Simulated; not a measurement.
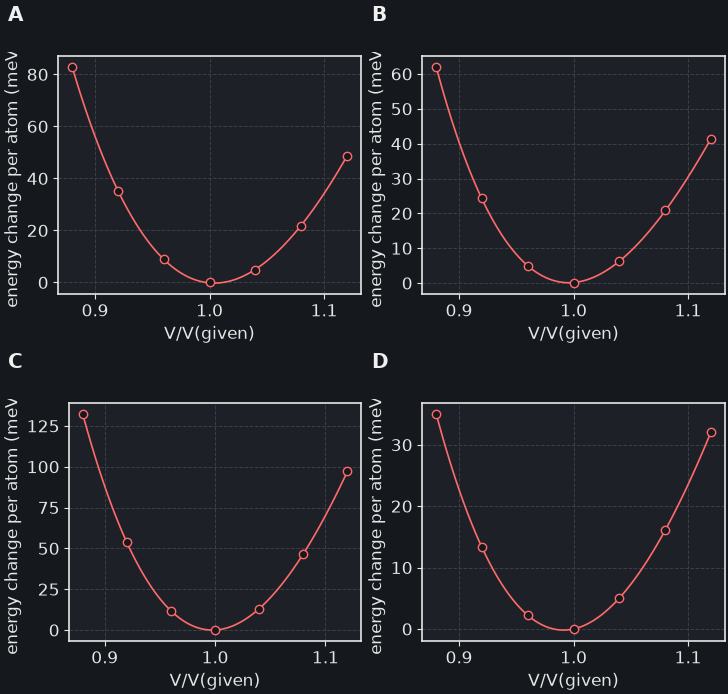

Each panel shows the energy change per atom against V/V(given) for one of these solids: In, Pm-3m (No. 221), 28.2 Å³/atom; P, P6_3/mmc (No. 194), 15.0 Å³/atom; V, P6_3/mmc (No. 194), 13.7 Å³/atom; Yb, Im-3m (No. 229), 33.9 Å³/atom.

How it was computed, with an electronic-structure code: plane-wave DFT, scalar-relativistic PAW made under PBE with cores redone for the functional, no dispersion; the given relaxed cell is scaled uniformly, energy at zero smearing counts from the unscaled cell, pressure at the given Fermi-Dirac smearing is positive in compression. Level: r2SCAN, no spin polarisation.

> Match the panels to the solids.

A is P (energy change per atom from 0.00 meV to 82.91 meV, V0 15.07 Å³/atom, B0 93.3 GPa); B is In (energy change per atom from 0.00 meV to 61.97 meV, V0 28.08 Å³/atom, B0 39.6 GPa); C is V (energy change per atom from 0 meV to 132 meV, V0 13.63 Å³/atom, B0 183 GPa); D is Yb (energy change per atom from 0.00 meV to 35.03 meV, V0 33.59 Å³/atom, B0 22.1 GPa).

Cost: 28 timed runs behind this (r2SCAN equation of state) took 5.1 to 21 s of wall time each (median 10 s), on one thread of Intel Xeon Platinum 8259CL (Skylake/Cascade Lake). The hosts were shared, so the times are rough. The program was a development build.
